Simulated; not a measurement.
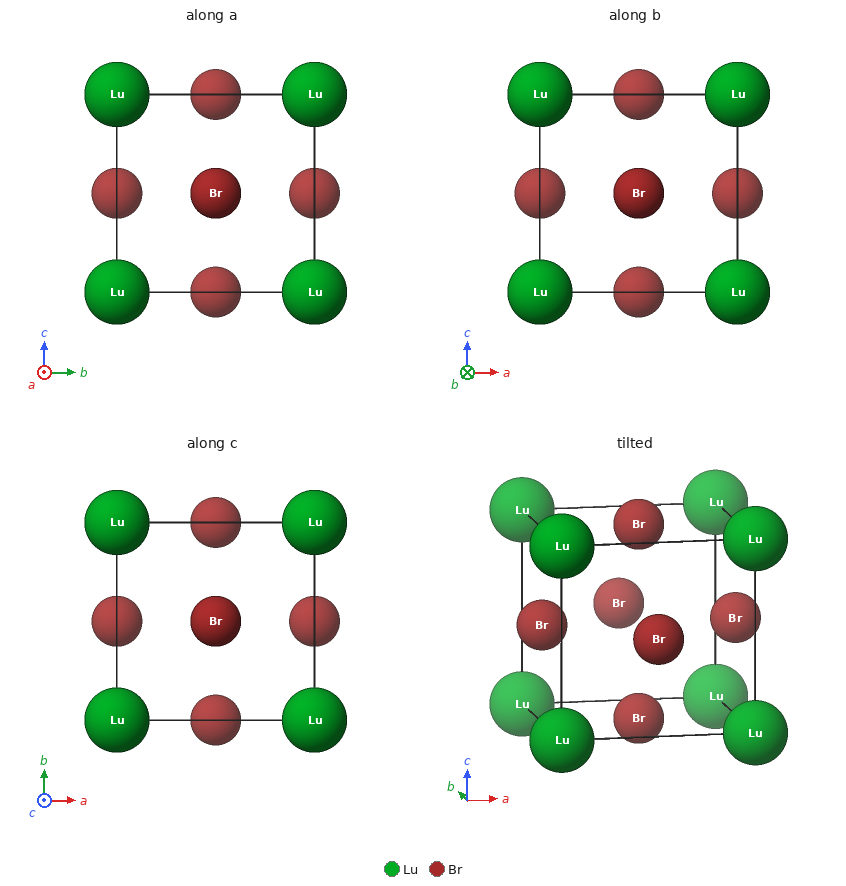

Structure drawing (spheres-only), viewed along the a axis, along the b axis, along the c axis and slightly off an axis. The edges of the conventional unit cell are marked.

Lattice parameters: a = 4.6853 Å, b = 4.6853 Å, c = 4.6853 Å, α = 90.000°, β = 90.000°, γ = 90.000°.

Give the structure in the form of a CIF in P1 with every atom of the cell.

```cif
data_structure
_symmetry_space_group_name_H-M 'P 1'
_symmetry_Int_Tables_number 1
_cell_length_a 4.6853
_cell_length_b 4.6853
_cell_length_c 4.6853
_cell_angle_alpha 90.000
_cell_angle_beta 90.000
_cell_angle_gamma 90.000
_cell_volume 102.85
loop_
_atom_site_label
_atom_site_type_symbol
_atom_site_fract_x
_atom_site_fract_y
_atom_site_fract_z
_atom_site_occupancy
Lu1 Lu 0.0000 0.0000 0.0000 1
Br1 Br 0.5000 0.5000 0.0000 1
Br2 Br 0.0000 0.5000 0.5000 1
Br3 Br 0.5000 0.0000 0.5000 1
```

Provenance: a structure type filled with these elements by a generator (whether the compound takes this form wasn't checked). It was relaxed with the program, DFT PBE, scalar-relativistic, plane waves, PAW.

Cost: the PBE cell relaxation behind this (4 atoms in its input) needed 37 s (wall time) on one thread of Arm Neoverse V2, with a peak memory of 0.43 GiB. Command: `dft run input.yaml --threads 1 --pin off --max-ram 2560MiB --backend cpu --events-out ev --progress --plain --runs-dir out`. The host was shared with other jobs. The program was a development build.
